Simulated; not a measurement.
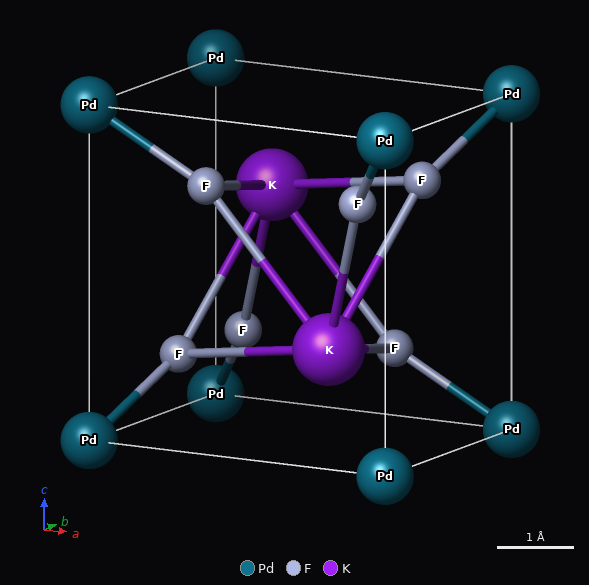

Structure drawing (ball-and-stick), viewed slightly off an axis. The frame is the conventional unit cell; atoms at its boundary are shown with their periodic copies. Cell: a = 5.78 Å, b = 5.78 Å, c = 4.50 Å, α = 90.00°, β = 90.00°, γ = 120.00°.

The picture shows a generated cell, made by putting these elements into a known structure type (the compound may or may not exist in this form); the geometry isn't optimised. A calculation with the program used it as input.

Summary of the structure:

Answer. Formula: K$_{2}$PdF$_{6}$. It belongs to space group P-3m1 (No. 164) and has a primitive hexagonal lattice. The cell comprises 1 formula unit: 2 K, 1 Pd, 6 F. The neighbours of Pd are six F in an octahedral arrangement at about 1.9 Å. The coordination shell of F holds four K and one Pd in a distorted square pyramidal arrangement (about 2.7 to 2.9 Å to K, 1.9 Å to Pd). Each K is bonded to twelve F in a distorted anticuboctahedral arrangement at about 2.7 to 2.9 Å. With all bonds counted the structure is a three-dimensional framework. Leaving out the bonds to K, what remains is separate PdF6 groups.

Setup: DFT, PAW plane waves, PBE0; a cutoff energy of 420 eV, k-points about 0.35 Å⁻¹ apart, Fermi-Dirac smearing of 0.1 eV, no spin polarisation.

Metal or not?

Answer. An insulator at this level, with a gap of 5.11 eV on the k-mesh.

How charged are the atoms, by the Bader scheme?

Answer. K +0.92 e; Pd +1.92 e; F -0.63 e.

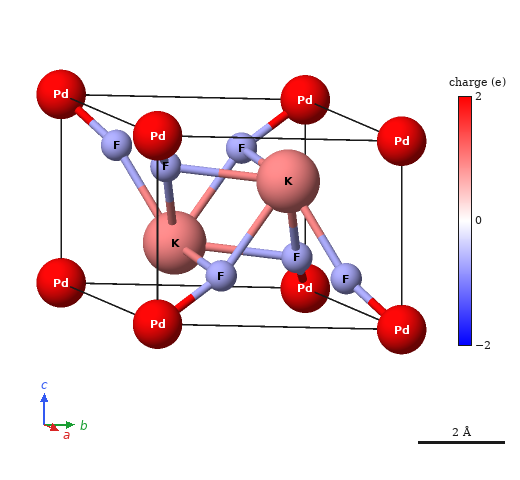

The atoms coloured by those charges. The run's cell of 9 atoms is drawn, so axes and origin can differ from the first picture.

Does the calculation find this structure at rest?

Answer. No. The largest force is 0.65 eV/Å, on F. The pressure is -1.1 GPa. The stress isn't hydrostatic: its largest component is 1.8 GPa in size.

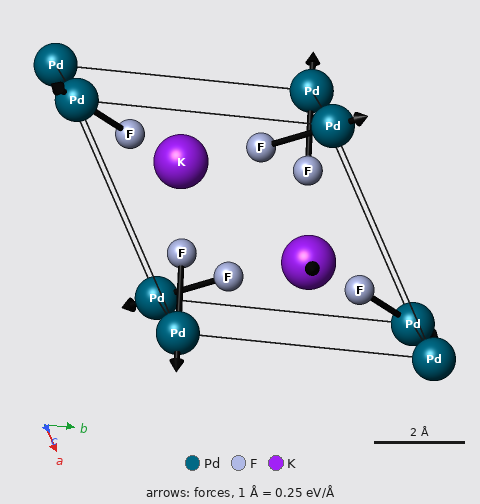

The forces as arrows. The run's cell of 9 atoms is drawn, so axes and origin can differ from the first picture.

The run behind this (9 atoms in its input) took 9.7 min on 2 threads of AMD EPYC 7R13 (Zen 3), with a peak memory of 4.2 GiB. The command was `dft run input.yaml --threads 2 --pin off --max-ram 5120MiB --backend cpu --events-out ev --progress --plain --runs-dir out`. The host was shared with other jobs. The program was a development build.
